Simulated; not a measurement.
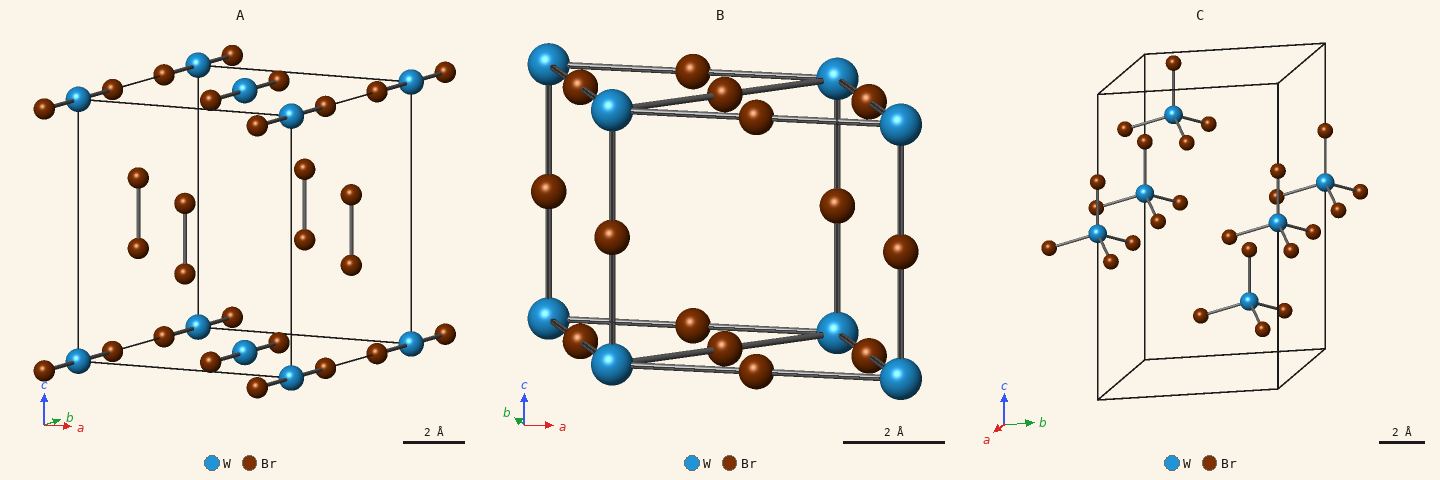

Three structures of WBr₄, each relaxed to rest (conventional cells in solid outline, small ones repeated, each panel with its own scale). Method: DFT PBE, scalar-relativistic, plane waves, PAW, with collinear spins.

Name the structure in each panel.

A: 10 atoms a cell on a base-centred orthorhombic lattice, Cmmm; B: 5 atoms a cell on a primitive hexagonal lattice, P6/mmm; C: 15 atoms a cell on a rhombohedral (trigonal R) lattice, R3m.

Rank them by energy, lowest first.

C, then B (+867 meV/atom) and A (+1002 meV/atom), energies at zero smearing.

Collect the results in a table.

| panel | structure | E − E(lowest) (meV/atom) | volume (Å³/atom) | gap (eV) |
| --- | --- | --- | --- | --- |
| C | R3m | 0 | 57.8 | 0.95 |
| B | P6/mmm | 867 | 31.9 | metal |
| A | Cmmm | 1002 | 58.8 | metal |

Some of these may be structure types tried for this composition rather than known phases, and the most stable form need not be among them. Gaps are taken on the k-mesh, the band path or extra points of each run.

Timing: 3 timed runs behind this (PBE cell relaxation; inputs of 5 atoms) took 91 s to 6.7 min of wall time each, on one thread of Arm Neoverse V2. Launch command: `dft run input.yaml --threads 1 --pin off --max-ram 2560MiB --backend cpu --events-out ev --progress --plain --runs-dir out`. The hosts were shared with other jobs. The program was a development build.
